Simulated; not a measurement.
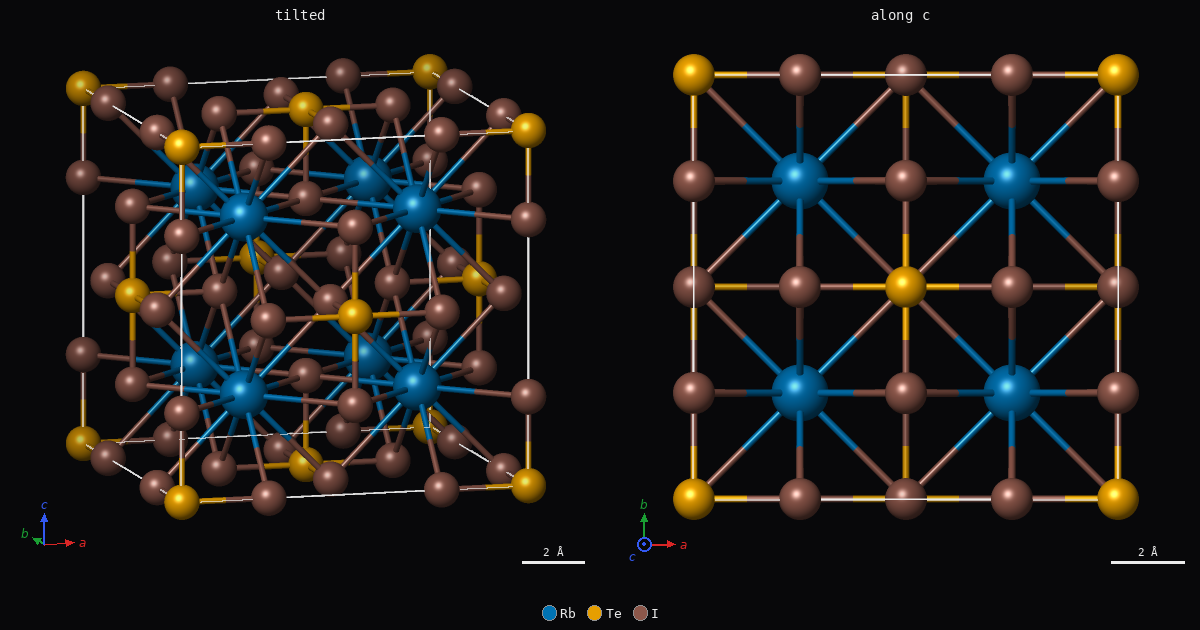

Ball-and-stick representation of a periodic structure, projected slightly off an axis and along the c axis. The wireframe shows the conventional unit cell.

Rb2TeI6, space group Fm-3m (No. 225), a = 11.770 Å, b = 11.770 Å, c = 11.770 Å, α = 90.00°, β = 90.00°, γ = 90.00°. Provenance: a structure type filled with these elements by a generator (whether the compound takes this form wasn't checked). Earlier steps of the study may have refined or changed the cell and positions. It was run through an electronic-structure code as a DFT input.

This one geometry was computed with an electronic-structure code (DFT, plane waves, PAW) at five levels of theory: r2SCAN, PBE with spin-orbit coupling, PBE, PBE0 and HSE06. It was relaxed beforehand with r2SCAN.

**How does the band gap change with the level of theory?**

PBE with spin-orbit coupling: a gap of 1.05 eV, indirect; PBE: a gap of 1.27 eV, indirect; r2SCAN: a gap of 1.52 eV, indirect; HSE06: a gap of 1.86 eV, indirect; PBE0: a gap of 2.50 eV, indirect.

**Collect the results in a table.**

| level | cutoff (eV) | k-mesh of the run's cell | gap (eV) | pressure (GPa) |
| --- | --- | --- | --- | --- |
| r2SCAN | 500 | 4×4×4 | 1.52 | 0.0 |
| PBE with spin-orbit coupling | 420 | 4×4×4 | 1.05 | 0.6 |
| PBE | 420 | 4×4×4 | 1.27 | 0.5 |
| PBE0 | 420 | 2×2×2 | 2.50 | 0.0 |
| HSE06 | 420 | 2×2×2 | 1.86 | 0.1 |

Gaps are taken on the k-mesh, the band path or extra points of each run.

Time and hardware: 5 timed runs behind this (inputs of 9 atoms) took 24 s to 3.6 min of wall time each (median 2.8 min), on 4 threads (processor not recorded). Of these: r2SCAN single point, 24 s; PBE band structure, 27 s; HSE06 single point, 3.1 min; PBE0 single point, 3.6 min. Each time covers all that its run computed. The program was a development build.
